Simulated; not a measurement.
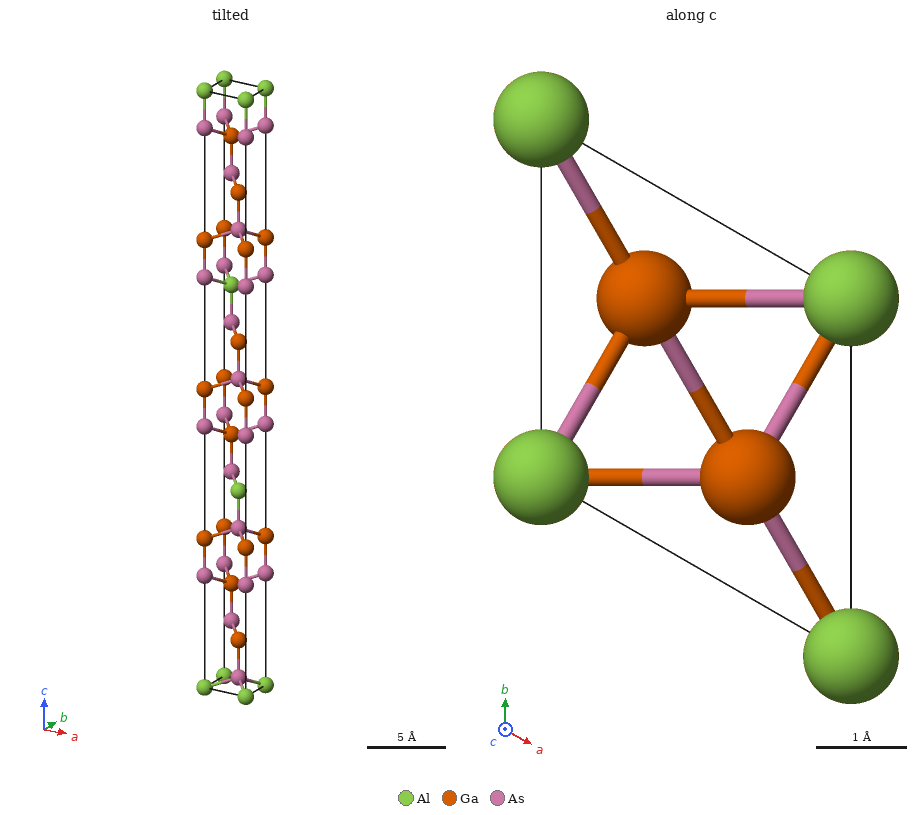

We look at a ball-and-stick model of the crystal slightly off an axis and along the c axis. The conventional unit cell is outlined; an atom on or near a face, edge or corner is repeated at each equivalent position.

AlGa$_{3}$As$_{4}$, space group R3m (No. 160), a = 4.011 Å, b = 4.011 Å, c = 39.251 Å, α = 90.00°, β = 90.00°, γ = 120.00°. The cell started as a structure type filled with these elements by a generator (whether the compound takes this form wasn't checked). Earlier steps of the study may have refined or changed the cell and positions. A calculation with the program used it as input.

This one geometry was computed with an electronic-structure code (DFT, plane waves, PAW) at five levels of theory: HSE06, PBE0, PBE with spin-orbit coupling, r2SCAN and PBE. It was relaxed beforehand with r2SCAN.

Which level gives the highest pressure at this volume, and what does that say about its equilibrium volume?

Highest: PBE with spin-orbit coupling (2.5 GPa) and PBE (2.5 GPa), which points to the largest equilibrium volume. Lowest, with the smallest volume: PBE0 (0.5 GPa) and r2SCAN (0.0 GPa). Levels within 0.5 GPa of each other can't be told apart.

How does the band gap change with the level of theory?

PBE with spin-orbit coupling: a gap of 0.58 eV, direct; PBE: a gap of 0.69 eV, direct; r2SCAN: a gap of 1.17 eV, direct; HSE06: a gap of 1.57 eV, direct; PBE0: a gap of 2.15 eV, direct.

Collect the results in a table.

| level | cutoff (eV) | k-mesh of the run's cell | gap (eV) | pressure (GPa) |
| --- | --- | --- | --- | --- |
| HSE06 | 420 | 4×4×4 | 1.57 | 0.7 |
| PBE0 | 420 | 4×4×4 | 2.15 | 0.5 |
| PBE with spin-orbit coupling | 420 | 8×8×8 | 0.58 | 2.5 |
| r2SCAN | 500 | 8×8×8 | 1.17 | 0.0 |
| PBE | 420 | 8×8×8 | 0.69 | 2.5 |

Gaps are taken on the k-mesh, the band path or extra points of each run.

Run times: 5 timed runs behind this (inputs of 8 atoms) needed 36 s to 2.1 min of wall time each (median 79 s), on 2 threads of AMD EPYC 7R13 (Zen 3), plus one NVIDIA H100 GPU for 3 of the runs. Among them: PBE band structure, 36 s on 2 threads; r2SCAN single point, 53 s on 2 threads; PBE0 single point, 1.9 min on one NVIDIA H100 GPU, with 2 threads; HSE06 single point, 2.1 min on one NVIDIA H100 GPU, with 2 threads. Each time covers all that its run computed. The hosts were shared, so the times are rough. The program was a development build.
